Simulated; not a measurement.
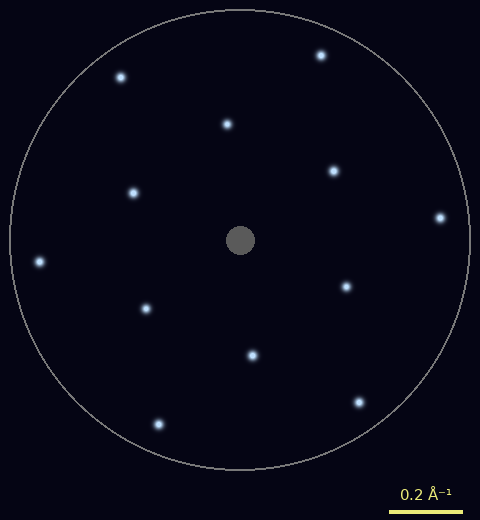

Simulated LEED pattern at 90 eV and normal incidence, from the upper face of a slab model. Spot positions follow from the surface net; brightness is a rough single-scattering estimate from the outer layers, good only for telling present from absent.

> What surface net do the spots show?

The spots form a hexagonal reciprocal net with shortest vectors 0.319 and 0.319 Å⁻¹ at 60.0°. The primitive real-space mesh has edges 3.62 and 3.62 Å at 60.0° (or its supplement) and area 11.3 Å².

The slab has composition TaTe2 (3 atoms a cell, 3.7 Å thick). Structure: the input geometry of an electronic-structure calculation (not necessarily at equilibrium); the starting structure was generated, so it need not be a known form of this composition.

```xyz
3
Lattice="3.6180 0.0000 0.0000 -1.8090 3.1333 0.0000 0.0000 0.0000 32.0000" Properties=species:S:1:pos:R:3 pbc="T T T"
Ta    0.0000    0.0000   16.0000
Te    0.0000    2.0888   17.8550
Te    1.8090    1.0444   14.1450
```

Cost: the PBE+D3(BJ) single point behind this (3 atoms in its input) needed 82 s of wall time on one thread (processor not recorded). The program was a development build.
